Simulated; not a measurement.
**What a change does: band-structure calculation on AlCu₅**

System: AlCu₅ (Pmmm, 6 atoms in the cell).
Method of run 1: DFT PBE, scalar-relativistic, plane waves, PAW, no spin polarisation.

The structure was made by a generator, so it may or may not be a known phase. Text and figures count atoms from 1; the logs count them from 0 in places.

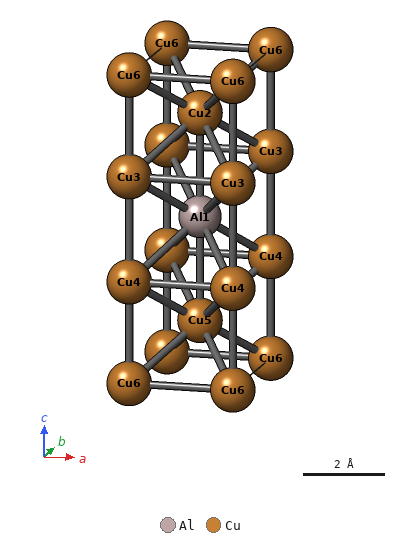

Figure 1. The structure (ball-and-stick view of the cell of the calculation, seen slightly off an axis; atoms are numbered from 1 in the order of the input). An atom can appear more than once, as a periodic image. Near neighbours in the periodic cell (some may lie outside the picture): Al has 2 Al at 2.65 Å and 10 Cu at 2.60 to 2.64 Å; Cu has 1 Al at 2.64 Å and 11 Cu at 2.56 to 2.65 Å; Cu has 4 Al at 2.60 Å and 8 Cu at 2.58 to 2.67 Å; Cu has 12 Cu at 2.57 to 2.65 Å.

### Input, run 1
```yaml
crystal:
  lattice:
    - [2.6548894431, 0.0, 0.0]
    - [0.0, 3.5763012524, 0.0]
    - [0.0, 0.0, 7.8354949092]
  atoms:
    - { symbol: Al, position: [0.5, 0.5, 0.5] }
    - { symbol: Cu, position: [0.5, 0.5, 0.8363362798] }
    - { symbol: Cu, position: [0.0, 0.0, 0.6704430126] }
    - { symbol: Cu, position: [0.0, 0.0, 0.3295569874] }
    - { symbol: Cu, position: [0.5, 0.5, 0.1636637202] }
    - { symbol: Cu, position: [0.0, 0.0, 0.0] }
basis:
  ecutwfc: 420
kpoints:
  mp_grid: { grid: [14, 12, 6] }
  band_path:
    path:
      - [[0.0, 0.0, 0.0], [0.5, 0.0, 0.0], [0.5, 0.5, 0.0], [0.0, 0.5, 0.0], [0.0, 0.0, 0.0], [0.0, 0.0, 0.5], [0.5, 0.0, 0.5], [0.5, 0.5, 0.5], [0.0, 0.5, 0.5], [0.0, 0.0, 0.5]]
      - [[0.5, 0.0, 0.0], [0.5, 0.0, 0.5]]
      - [[0.0, 0.5, 0.0], [0.0, 0.5, 0.5]]
      - [[0.5, 0.5, 0.0], [0.5, 0.5, 0.5]]
    npoints: 14
hamiltonian:
  xc: pbe
scf:
  occupations: { method: gaussian, width: 0.1 }
  n_extra_bands: 15
output:
  forces: true
  stress: true
  eigenvalues: true
  populations: true
  dos: { projected: true, de: 0.02, nscf_kmesh: { grid: [17, 15, 8] } }
  bader: true
```

Launched with:
```bash
dft run input.yaml --threads 4 --pin off --max-ram 8192MiB --backend cpu --events-out ev --progress --plain --runs-dir out
```

Hardware: 4 threads of Intel Xeon @ 2.50GHz (Skylake/Cascade Lake), 256 GiB of memory available, shared host.

### Output, shortened to warnings, some set-up lines, iterations and results (run 1)
```
Basis set: ecut = 420 eV, 1461 PW (Γ), exchange–correlation on 36×48×108 points (8 copies of the dense FFT grid, shifted against one another)
Symmetry: 8 space group operations
k-points: 224 of 1008
Initial density: superposition of atomic densities (neutral atoms: chi_scale 0, normalization atom), corrected by the library's trained network
[...]
SCF iter   1: F=—  HF=-33663.914451 eV  |F-HF|=—  |Δ(HF+E_count)|=         —  Δρ=3.35e-3  dr2=7.65e-3  ethr=1.77e-3  ⟨swp⟩=5.0  Hψ=51850  notcnv=0  defer=388
SCF iter   2: F=—  HF=-33663.913633 eV  |F-HF|=—  |Δ(HF+E_count)|=   8.18e-4  Δρ=1.14e-3  dr2=1.37e-3  ethr=7.80e-6  ⟨swp⟩=1.8  Hψ=18235  notcnv=0  defer=530
SCF iter   3: F=—  HF=-33663.913401 eV  |F-HF|=—  |Δ(HF+E_count)|=   2.31e-4  Δρ=7.87e-4  dr2=7.06e-4  ethr=1.40e-6  ⟨swp⟩=2.3  Hψ=20984  notcnv=0  defer=530
SCF iter   4: F=—  HF=-33663.913292 eV  |F-HF|=—  |Δ(HF+E_count)|=   1.10e-4  Δρ=1.83e-4  dr2=8.35e-5  ethr=7.20e-7  ⟨swp⟩=1.7  Hψ=15089  notcnv=0  defer=530
SCF iter   5: F=—  HF=-33663.913220 eV  |F-HF|=—  |Δ(HF+E_count)|=   7.14e-5  Δρ=1.20e-4  dr2=9.98e-6  ethr=8.52e-8  ⟨swp⟩=2.2  Hψ=18185  notcnv=0  defer=530
SCF iter   6: F=—  HF=-33663.913219 eV  |F-HF|=—  |Δ(HF+E_count)|=   1.65e-6  Δρ=9.61e-5  dr2=6.00e-6  ethr=1.02e-8  ⟨swp⟩=2.0  Hψ=21251  notcnv=0  defer=530
SCF iter   7: F=—  HF=-33663.913218 eV  |F-HF|=—  |Δ(HF+E_count)|=   8.40e-7  Δρ=1.64e-5  dr2=5.45e-7  ethr=6.12e-9  ⟨swp⟩=2.0  Hψ=17796  notcnv=0  defer=530
SCF iter   8: F=—  HF=-33663.913218 eV  |F-HF|=—  |Δ(HF+E_count)|=   4.03e-8  Δρ=1.02e-5  dr2=1.13e-7  ethr=5.56e-10  ⟨swp⟩=2.2  Hψ=19101  notcnv=0  defer=530
SCF iter   9: F=-33663.913218 eV  HF=-33663.913218 eV  |F-HF|=9.16e-9  |Δ(HF+E_count)|=   6.72e-9  Δρ=1.96e-6  dr2=1.02e-8  ethr=1.02e-10  ⟨swp⟩=8.3  Hψ=59559  notcnv=0
SCF 1 converged in 9 iterations: F = -33663.913218 eV  dr2 = 1.02e-8
NSCF: frozen V_eff on 172 k-points
NSCF: frozen V_eff on 360 k-points
SCF converged after 9 iterations
Free energy (F): -33663.913218 eV
Harris-Foulkes:  -33663.913218 eV  (|F-HF|=9.16e-9)
Internal energy: -33663.903968 eV  (E = F + TS)
E sigma→0 (E₀):  -33663.908593 eV
Entropy (-TS):   -0.009249 eV (-1.542 meV/atom)
Fermi energy:    15.186763 eV
--- Per-component energies (eV) ---
  E_band       = -1934.877062
  E_kinetic    = 1522.958517
  E_local      = -24067.150938  (includes V_loc(G=0)·N_el)
  E_nonlocal   = 1956.811900
  E_hartree    = 10760.146976
  E_xc         = -488.247658
  E_vxc        = -607.782606  (∫ρ·V_xc dr)
  E_paw        = -8780.146773  (= ΣΔE_a)
  E_vpaw       = -2259.999198  (= ΣTr[D̂ρ^β])
  E_aug_tail   = 0.001357  (compensation charges beyond the density's cutoff)
  E_ewald      = -14568.277349
  E_smearing   = -0.009249  (= −TS)
  E_closure    = -0.000000  (closes the sum)
  Σ components = -33663.913218   (vs F -33663.913218, Δ=0.00e0)
--- Forces (eV/Å), atoms counted from 1 ---
  atom   1  Al     0.00000000    -0.00000000     0.00000000
  atom   2  Cu     0.00000000     0.00000000    -0.00031680
  atom   3  Cu     0.00000000     0.00000000    -0.00102281
  atom   4  Cu    -0.00000000    -0.00000000     0.00102281
  atom   5  Cu    -0.00000000    -0.00000000     0.00031680
  atom   6  Cu     0.00000000    -0.00000000     0.00000000
  max |Σ_I F_I| component: 1.08e-19 eV/Å
--- Stress (GPa, compression-positive) ---
        0.005249      -0.000000      -0.000000
       -0.000000       0.007451      -0.000000
       -0.000000      -0.000000      -0.032159
  P = ⅓ Tr σ = -0.0065 GPa (-0.065 kbar)
--- Löwdin populations: 6 sites ---
  site symbol       q [e]
     0     Al      3.7661
     1     Cu     18.7521
     2     Cu     18.5706
     3     Cu     18.5706
     4     Cu     18.7521
     5     Cu     18.8321
  spilling = 0.007719 (of n_electrons = 98.000000)
--- Bader charges: 6 sites ---
  site symbol  charge [e]  shift [e]
     0     Al      1.2106     0.0017
     1     Cu     -0.1028     0.0002
     2     Cu     -0.4982     0.0006
     3     Cu     -0.4982     0.0006
     4     Cu     -0.1028     0.0002
     5     Cu     -0.0085     0.0000
  estimated error of the sums over rays = 5.2e-4 e
```

The input of run 2 differs as follows (lines with − go, lines with + come):
```diff
-  ecutwfc: 420
+  ecutwfc: 500
-  xc: pbe
+  xc: r2scan
+  write_density: true
+  write_potential: true
+  elf: true
+  volumetric_format: npy
```

What does this change do to the results?

The total energies belong to different methods, so their difference says nothing on which is more stable or more accurate. The pressure goes from −0.01 to −5.50 GPa. The largest force goes from 0.001 to 0.059 eV/Å. The functional changes from PBE to r2SCAN. The SCF takes 10 iterations against 9. The plane waves at Γ go from 1461 to 1881. On the same kind of shared host run 2 took about 1.7 times as long.

### Output, shortened to warnings, some set-up lines, iterations and results (run 2)
```
Basis set: ecut = 500 eV, 1881 PW (Γ), exchange–correlation on 80×108×240 points (64 copies of the dense FFT grid, shifted against one another)
Symmetry: 8 space group operations
k-points: 224 of 1008
Initial density: superposition of atomic densities (neutral atoms: chi_scale 0, normalization atom), corrected by the library's trained network
[...]
SCF iter   1: F=—  HF=-33697.217800 eV  |F-HF|=—  |Δ(HF+E_count)|=         —  Δρ=4.01e-2  dr2=7.50e-1  dr2_τ=9.87e-3  ethr=1.77e-3  ⟨swp⟩=5.0  Hψ=52141  notcnv=0  defer=361
SCF iter   2: F=—  HF=-33697.170104 eV  |F-HF|=—  |Δ(HF+E_count)|=   4.77e-2  Δρ=1.56e-2  dr2=7.43e-2  dr2_τ=6.56e-3  ethr=7.66e-4  ⟨swp⟩=2.0  Hψ=23946  notcnv=0  defer=1930
SCF iter   3: F=—  HF=-33697.115741 eV  |F-HF|=—  |Δ(HF+E_count)|=   5.44e-2  Δρ=8.72e-3  dr2=5.28e-2  dr2_τ=2.07e-4  ethr=7.58e-5  ⟨swp⟩=2.0  Hψ=24442  notcnv=0  defer=1930
SCF iter   4: F=—  HF=-33697.104188 eV  |F-HF|=—  |Δ(HF+E_count)|=   1.16e-2  Δρ=1.78e-3  dr2=3.08e-3  dr2_τ=4.36e-5  ethr=5.39e-5  ⟨swp⟩=1.1  Hψ=16425  notcnv=0  defer=1927
SCF iter   5: F=—  HF=-33697.105850 eV  |F-HF|=—  |Δ(HF+E_count)|=   1.66e-3  Δρ=3.69e-3  dr2=7.69e-3  dr2_τ=3.77e-5  ethr=3.14e-6  ⟨swp⟩=2.0  Hψ=22956  notcnv=0  defer=1927
SCF iter   6: F=—  HF=-33697.104738 eV  |F-HF|=—  |Δ(HF+E_count)|=   1.11e-3  Δρ=6.37e-4  dr2=4.18e-4  dr2_τ=2.37e-6  ethr=3.14e-6  ⟨swp⟩=2.0  Hψ=18556  notcnv=0  defer=1927
SCF iter   7: F=—  HF=-33697.104676 eV  |F-HF|=—  |Δ(HF+E_count)|=   6.22e-5  Δρ=3.33e-4  dr2=6.63e-5  dr2_τ=3.48e-7  ethr=4.26e-7  ⟨swp⟩=2.2  Hψ=18136  notcnv=0  defer=1927
SCF iter   8: F=—  HF=-33697.104677 eV  |F-HF|=—  |Δ(HF+E_count)|=   1.16e-6  Δρ=5.29e-4  dr2=1.33e-4  dr2_τ=7.00e-7  ethr=6.76e-8  ⟨swp⟩=2.0  Hψ=22509  notcnv=0  defer=1927
SCF iter   9: F=—  HF=-33697.104652 eV  |F-HF|=—  |Δ(HF+E_count)|=   2.48e-5  Δρ=6.43e-5  dr2=1.87e-6  dr2_τ=3.28e-8  ethr=6.76e-8  ⟨swp⟩=2.0  Hψ=18245  notcnv=0  defer=1927
SCF iter  10: F=-33697.104652 eV  HF=-33697.104652 eV  |F-HF|=4.69e-8  |Δ(HF+E_count)|=   1.11e-7  Δρ=1.28e-5  dr2=8.79e-8  dr2_τ=8.32e-10  ethr=1.02e-10  ⟨swp⟩=11.3  …
SCF 1 converged in 10 iterations: F = -33697.104652 eV  dr2 = 8.79e-8
NSCF: frozen V_eff on 172 k-points
NSCF: frozen V_eff on 360 k-points
SCF converged after 10 iterations
Free energy (F): -33697.104652 eV
Harris-Foulkes:  -33697.104652 eV  (|F-HF|=4.69e-8)
Internal energy: -33697.095554 eV  (E = F + TS)
E sigma→0 (E₀):  -33697.100103 eV
Entropy (-TS):   -0.009099 eV (-1.516 meV/atom)
Fermi energy:    15.005411 eV
--- Per-component energies (eV) ---
  E_band       = -2068.078441
  E_kinetic    = 1521.218061
  E_local      = -24121.701484  (includes V_loc(G=0)·N_el)
  E_nonlocal   = 1985.056412
  E_hartree    = 10807.197200
  E_xc         = -455.472399
  E_vxc        = -654.677532  (∫ρ·V_xc dr)
  E_paw        = -8863.551032  (= ΣΔE_a)
  E_vpaw       = -2458.822716  (= ΣTr[D̂ρ^β])
  E_aug_tail   = 0.000686  (compensation charges beyond the density's cutoff)
  E_vtau       = 46.427712  (kinetic-family band-sum trace: ∫τ·v_τ [+ j·A + Jᵃ·Aᵃ] dr)
  E_ewald      = -14568.277349
  E_core_change = -1.565648  (= ΣΔE_core)
  E_smearing   = -0.009099  (= −TS)
  E_closure    = 0.000000  (closes the sum)
  Σ components = -33697.104652   (vs F -33697.104652, Δ=0.00e0)
--- Forces (eV/Å), atoms counted from 1 ---
  atom   1  Al     0.00000000    -0.00000000     0.00000000
  atom   2  Cu     0.00000000     0.00000000     0.03460392
  atom   3  Cu     0.00000000     0.00000000     0.05947121
  atom   4  Cu    -0.00000000    -0.00000000    -0.05947121
  atom   5  Cu    -0.00000000    -0.00000000    -0.03460392
  atom   6  Cu     0.00000000     0.00000000     0.00000000
  max |Σ_I F_I| component: 6.94e-18 eV/Å
--- Stress (GPa, compression-positive) ---
       -5.416681      -0.000000      -0.000000
       -0.000000      -5.600442      -0.000000
       -0.000000      -0.000000      -5.475396
  P = ⅓ Tr σ = -5.4975 GPa (-54.975 kbar)
--- Löwdin populations: 6 sites ---
  site symbol       q [e]
     0     Al      3.7674
     1     Cu     18.7503
     2     Cu     18.5661
     3     Cu     18.5661
     4     Cu     18.7503
     5     Cu     18.8346
  spilling = 0.007809 (of n_electrons = 98.000000)
--- Bader charges: 6 sites ---
  site symbol  charge [e]  shift [e]
     0     Al      1.2737     0.0002
     1     Cu     -0.1052     0.0002
     2     Cu     -0.5271     0.0003
     3     Cu     -0.5271     0.0003
     4     Cu     -0.1052     0.0002
     5     Cu     -0.0090     0.0000
  estimated error of the sums over rays = 3.6e-4 e
```

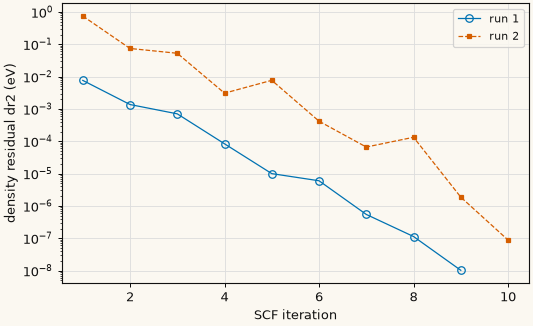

Figure 2. Convergence of the two runs: density residual dr2 against the SCF iteration. Run 1 takes 9 iterations in all, and run 2 takes 10.

### The two runs side by side

```csv
quantity,run 1,run 2
outcome,converged,converged
free energy per atom (eV),−5610.6522,−5616.1841
"energy per atom, smearing taken to zero (eV)",−5610.6514,−5616.1834
gap on the mesh (eV),0.00,0.00
pressure (GPa),−0.01,−5.50
largest force (eV/Å),0.001,0.059
SCF iterations,9,10
irreducible k-points,224,224
plane waves at Γ,1461,1881
wall time (shared host),80 s,2.2 min
```

For run 2: The cell is under a tension of 5.5 GPa at this level, so it is not at its volume of zero pressure.
